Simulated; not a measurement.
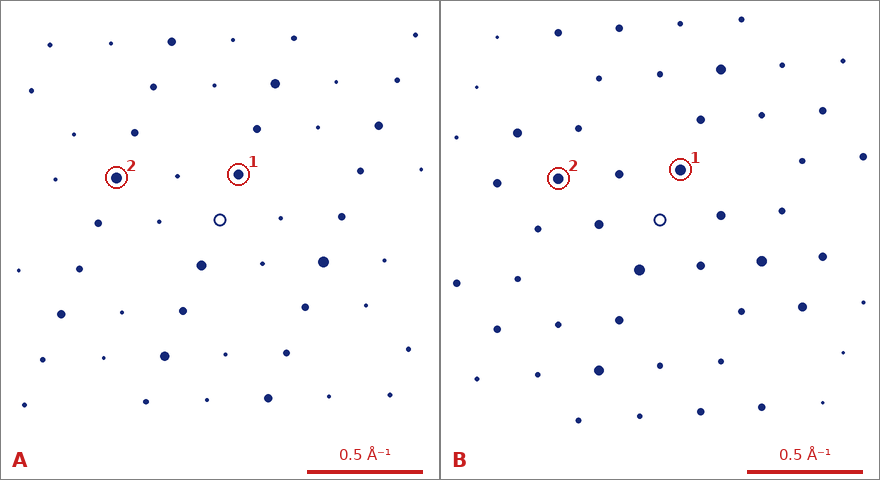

Kinematic electron diffraction patterns (120 kV, B = 0.5 Å², same scale) along [101] of the run's own cell, for the start and the end of one relaxation of BiTe with DFT PBEsol, scalar-relativistic, plane waves, PAW. k mesh 8×8×4. The start is a generated model structure, and the relaxation ends in the nearest stationary point of its symmetry, not necessarily the ground state. Spot 1 is 0 -1 0 and spot 2 is 2 -1 -2 in both.

Start structure:

```
Bi Te
1.0
     4.90726    0.00000    0.00000
    -2.45363    4.24981    0.00000
     0.00000    0.00000    8.03695
Bi Te
2 2
Direct
  0.66667 0.33333 0.00000
  0.33333 0.66667 0.50000
  0.66667 0.33333 0.62520
  0.33333 0.66667 0.12520
```

Which pattern belongs to the start structure, and which to the relaxed one?

B is the start: its cell gives d(1) = 4.250 Å, d(2) = 2.094 Å and an angle of 90.0°. A is the relaxed structure, with d(1) = 4.687 Å (+10.3 %), d(2) = 2.058 Å (-1.7 %) and 90.0°.

Name reflections whose intensity changes strongly on relaxation.

3 -1 -3 goes from 40 to 0.59 % of the strongest spot; 1 0 -1 goes from 41 to 1.5 % of the strongest spot; 1 -3 -1 goes from 10 to 0.82 % of the strongest spot.

What did the relaxation do to the structure and the energy?

The volume changed by -4.0 % to 40.22 Å³ an atom; with the mean shift removed, the atoms moved by up to 0.40 Å relative to the cell; the space group went from P6_3mc (No. 186) to P6_3/mmc (No. 194); the free energy fell by 260 meV an atom. Relaxed cell: a = 5.412 Å, b = 5.412 Å, c = 6.343 Å, α = 90.00°, β = 90.00°, γ = 120.00°.

Cost: the PBEsol cell relaxation behind this (4 atoms in its input) needed 2.2 min on 4 threads of AMD EPYC (Zen 3), with a peak memory of 0.62 GiB. Launch command: `dft run input.yaml --threads 4 --pin off --max-ram 4096MiB --backend cpu --events-out ev --progress --plain --runs-dir out`. The host was shared, and the program was a development build.
